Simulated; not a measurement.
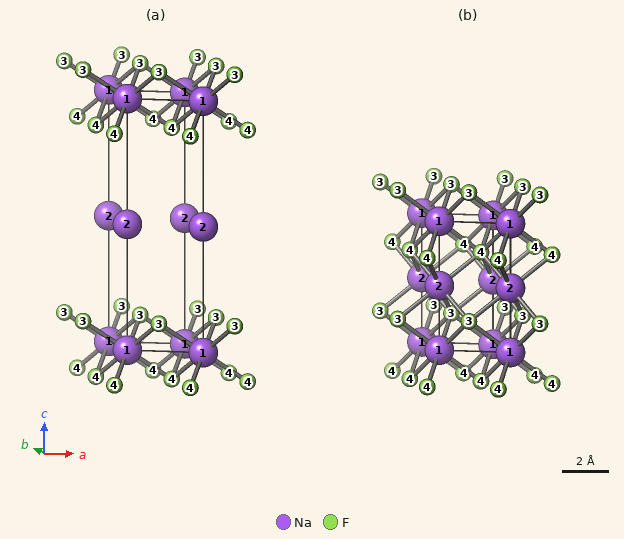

The structure of crystalline NaF (a generated structure, set up in P-3m1) before (left) and after (right) a relaxation, at one scale.

The picture is a ball-and-stick view of the cell of the calculation, seen slightly off an axis.

Computed with DFT PBE, scalar-relativistic, plane waves, PAW. (plane-wave cutoff 420 eV; k-point mesh 18 × 18 × 4; occupations gaussian; smearing width 0.1 eV; collinear spin; cell and atoms relaxed; force threshold 0.01 eV/Å; at most 80 steps)

### Summarise the run.

The energy falls by 1305 meV per atom in 16 accepted moves (18 points after the start). Largest force component: 0.04 eV/Å at the start, under 0.0001 eV/Å at the end. Pressure: −1.25 GPa at the start and −0.04 GPa at the end. At 2 points the geometry stayed and the basis and grid were re-selected for the new cell (energy shift of 2.8 meV per atom at most each time). The largest moves relative to the cell, 0.74 Å, are those of F3 and F4. F4 goes along −c. Na stays in place. The volume changes by −55.0 %, with a = b 3.474 → 3.255 Å (−6.3 %), c 11.117 → 5.696 Å (−48.8 %). Some distances before and after: Na1–Na2 5.558 → 2.848 Å, Na2–F3 4.676 → 2.358 Å, Na1–Na1 3.474 → 3.255 Å, Na1–F3 2.409 → 2.358 Å. New near contacts form: Na2–F3 (4.68 → 2.36 Å), Na2–F4 (4.68 → 2.36 Å). Among the angles between lasting bonds that change: Na1–F3–Na1 92.3° → 87.3°, F3–Na1–F3 92.3° → 87.3°, F3–Na1–F4 87.7° → 92.7°. The space group (tolerance 0.01 Å) goes from P-3m1 (No. 164) to P6_3/mmc (No. 194). The program noted that the starting moments weren't kept. The run took 11 min on 1 thread of Arm Neoverse V1, with other jobs on the host, peak memory 0.71 GiB.
